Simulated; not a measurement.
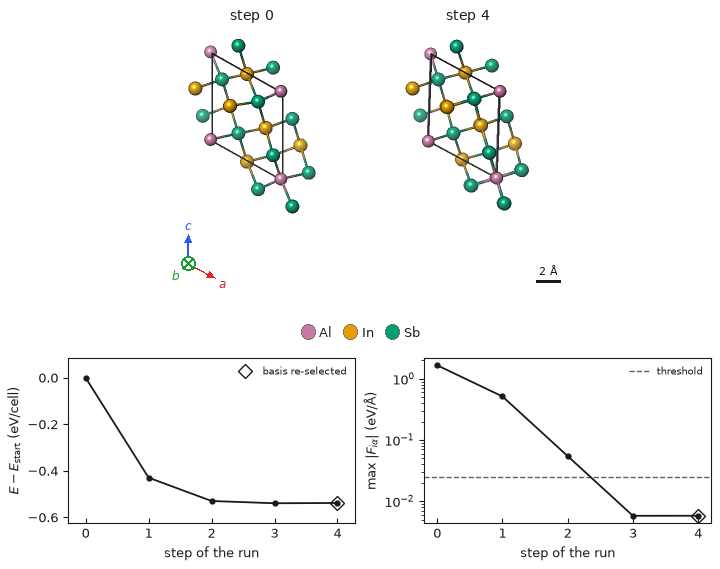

First and last geometry of a relaxation of solid AlIn3Sb4 (a generated structure, set up in P1) (coarse preliminary run), with the history of the run. Style: ball-and-stick. Shown: the cell of the calculation, along the b axis.

Theory: DFT PBE, scalar-relativistic, plane waves, PAW.

The input:
```yaml
crystal:
  lattice:
    - [6.7626408948, 0.0857788779, -0.1099967143]
    - [0.0857788779, 6.5897628036, -0.0023285907]
    - [-3.5341795194, -3.3400988581, 6.4687492095]
  atoms:
    - { symbol: Al, position: [-0.0252957532, -0.0068007454, 0.007594581] }
    - { symbol: In, position: [0.2518552107, 0.770020691, 0.5161429966] }
    - { symbol: In, position: [0.4934551422, 0.4795347017, -0.0112241083] }
    - { symbol: In, position: [0.7581342748, 0.2547692119, 0.4924460031] }
    - { symbol: Sb, position: [0.3703937405, 0.377598386, 0.2563390861] }
    - { symbol: Sb, position: [0.6500658982, 0.0924764873, 0.7437001825] }
    - { symbol: Sb, position: [0.8637484811, 0.8808724143, 0.2278964896] }
    - { symbol: Sb, position: [0.1376430059, 0.6515288532, 0.7671047695] }
basis:
  ecutwfc: 420
kpoints:
  mp_grid: { grid: [4, 4, 4] }
hamiltonian:
  xc: pbe
scf:
  occupations: { method: gaussian, width: 0.2 }
  lower_state_search: "off"
output:
  forces: true
  stress: true
  eigenvalues: true
relax:
  adjacent_minimum: "off"
  f_tol: 0.025
  max_steps: 60
  cell: { stress_tol: 0.25 }
```

Command:
```bash
dft run input.yaml --threads 4 --pin off --max-ram 8192MiB --backend cpu --events-out ev --progress --plain --runs-dir out
```

### Read the history and describe the run.

It converged. Al1 moves most relative to the cell: 0.21 Å along [3 1 −1]. By element the largest moves are Al 0.21 Å, Sb 0.19 Å, In 0.14 Å. Cell: a 6.764 → 6.525 Å (−3.5 %), b 6.590 → 6.533 Å (−0.9 %), c 8.093 → 7.994 Å (−1.2 %), α 114.8° → 114.1°, β 117.1° → 114.0°, γ 88.5° → 90.0°. Volume −2.6 %. Near-neighbour distances that change, for instance: Al1–Sb5 2.968 → 2.710 Å, Al1–Sb8 2.868 → 2.710 Å, In4–Sb6 3.004 → 2.862 Å, In3–Sb6 3.016 → 2.880 Å. Bond angles that change, for instance: Sb5–Al1–Sb8 99.7° → 109.8°, In2–Sb6–In3 97.3° → 107.0°, Sb5–In2–Sb6 101.2° → 110.5°. Within 0.06 Å the space group is P1 at the start and I-42m at the end; at a tighter tolerance it can be lower. After 3 accepted moves (4 points after the start) the energy has fallen by 0.538 eV per cell of the calculation. Largest force component: 1.7 eV/Å at the start, 0.0058 eV/Å at the end. Pressure: −0.48 GPa at the start and −0.01 GPa at the end. At 1 point the geometry stayed and the basis and grid were re-selected for the new cell (energy shift of 1.2 meV per cell of the calculation at most each time).

Timing: the PBE cell relaxation behind this (8 atoms in its input) took 98 s of wall time on 4 threads of Arm Neoverse V1, with a peak memory of 0.98 GiB. The host was shared, and the program was a development build.
